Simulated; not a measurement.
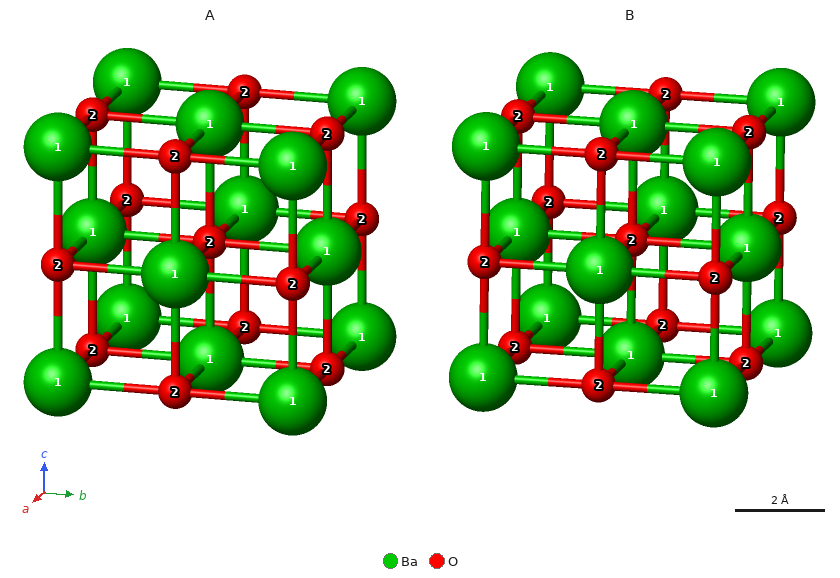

Two geometries of solid BaO (built on the rocksalt type) at its r2SCAN-relaxed geometry: one is the relaxed structure, the other was perturbed away from it. Style: ball-and-stick. Shown: the conventional cell (4 times the calculation's cell), slightly off an axis. Lengths and directions refer to the drawn axes.

These are results of DFT, r2SCAN, plane waves, PAW, not measurements. Settings: plane-wave cutoff 500 eV; k-point mesh 8 × 8 × 8; occupations fixed; no spin polarisation.

### Which one is perturbed?

Structure B is the perturbed one. The cell is strained by +2.5 % along [1 1 1] and −3.0 % across it (volume −3.5 %). The atoms and the free axis were relaxed with r2SCAN under that strain, and this is a single point on that geometry. Energy change: +16.1 meV per atom. The pressure goes from 0.0 to 2.8 GPa. The principal stresses (compression positive) are 0.0 GPa along [1 1 1] and 4.2 GPa across it. All forces vanish by symmetry. Near-neighbour distances before and after: Ba–O 2.772 → 2.741 Å. The space group (tolerance 0.01 Å) goes from Fm-3m (No. 225) to R-3m (No. 166).

Cost: of two timed runs behind this (r2SCAN single point; inputs of 2 atoms), the shorter needed 1.2 s of wall time and the longer 1.7 s, on 2 threads of Intel Xeon 6975P-C (Granite Rapids). The hosts were shared with other jobs. The program was a development build.
